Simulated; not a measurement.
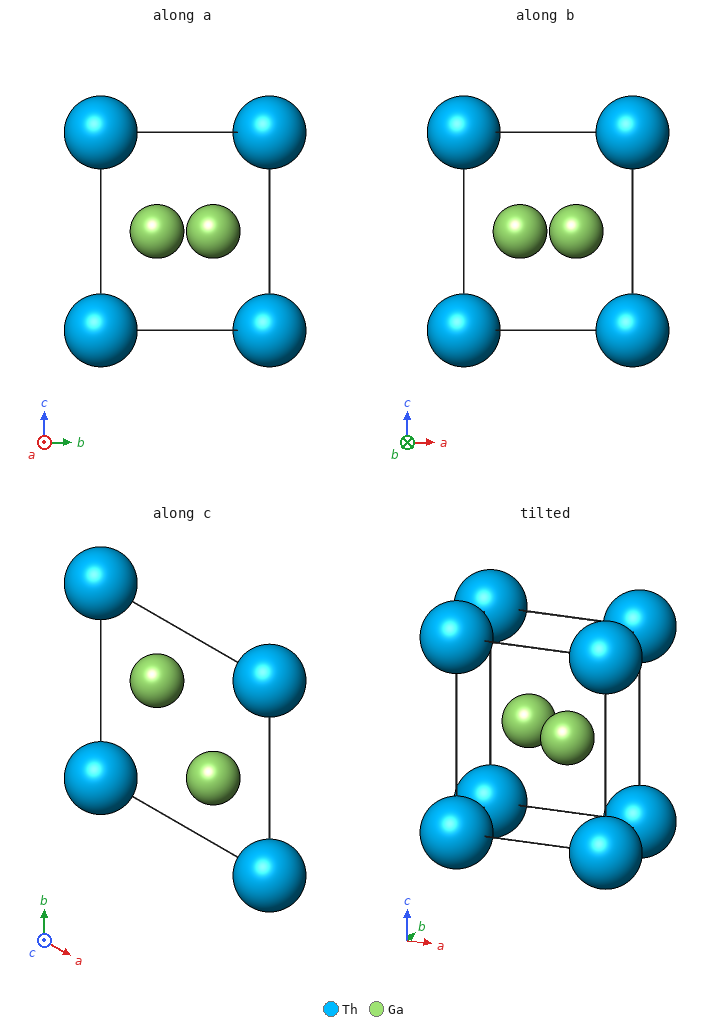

View along the a axis, along the b axis, along the c axis and slightly off an axis, drawn as a spheres-only model. One conventional unit cell is outlined, and atoms on its boundary appear in each equivalent place.

Lattice parameters: a = 4.3376 Å, b = 4.3376 Å, c = 4.4074 Å, α = 90.000°, β = 90.000°, γ = 120.000°.

**Convert the drawing into a CIF in P1 with every atom of the cell.**

```cif
data_structure
_symmetry_space_group_name_H-M 'P 1'
_symmetry_Int_Tables_number 1
_cell_length_a 4.3376
_cell_length_b 4.3376
_cell_length_c 4.4074
_cell_angle_alpha 90.000
_cell_angle_beta 90.000
_cell_angle_gamma 120.000
_cell_volume 71.82
loop_
_atom_site_label
_atom_site_type_symbol
_atom_site_fract_x
_atom_site_fract_y
_atom_site_fract_z
_atom_site_occupancy
Th1 Th 0.0000 0.0000 0.0000 1
Ga1 Ga 0.3333 0.6667 0.5000 1
Ga2 Ga 0.6667 0.3333 0.5000 1
```

Provenance: a structure type known for this compound. It was relaxed with DFT LDA, scalar-relativistic, plane waves, PAW under a constraint or pressure on the cell, so some stress remains.

At this level of theory the cell isn't at rest (stretched, at -10 GPa), so its distances can differ from those at equilibrium, the more so the softer the solid.

Cost: the LDA fixed-volume relaxation behind this (3 atoms in its input) took 5.6 s of wall time on 4 threads of Arm Neoverse N1, with a peak memory of 0.43 GiB. The command was `dft run input.yaml --threads 4 --pin off --max-ram 4096MiB --backend cpu --events-out ev --progress --plain --runs-dir out`. The host was shared, so the time is rough. The program was a development build.
